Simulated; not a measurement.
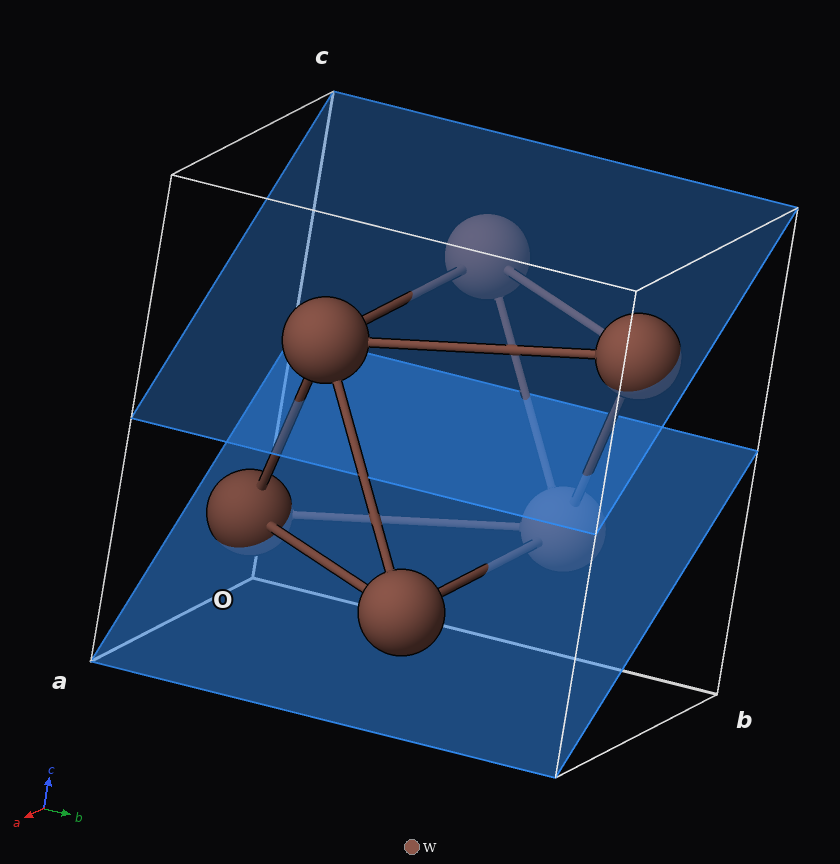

For W, the geometry relaxed with DFT, PBEsol, plane waves (420 eV) with PAW, scalar-relativistic; the starting structure was generated, so it need not be a known form of this composition: every member of one family of equally spaced planes, hx + ky + lz = a whole number, that cuts the unit cell is shaded (one member passes through the origin O, touching the cell only at an edge or corner). Geometry calculated from the standardised cell; symmetry tolerance 0.002 Å.

a = 2.668 Å, b = 5.339 Å, c = 4.689 Å, α = 90.00°, β = 106.50°, γ = 90.00°.

**Which (hkl) family is drawn?**

(1 0 2); the opposite sign names the same planes. The member next to the origin meets the axes a at 1, b never, c at 1/2.

**What is the spacing?**

d = 1.492 Å.

**Which atoms of the cell lie in these planes (within 0.03 Å)?**

2 of the 4 W.

The PBEsol relaxation behind this (2 atoms in its input) needed 1.7 min (wall time) on 2 threads (processor not recorded). The program was a development build.
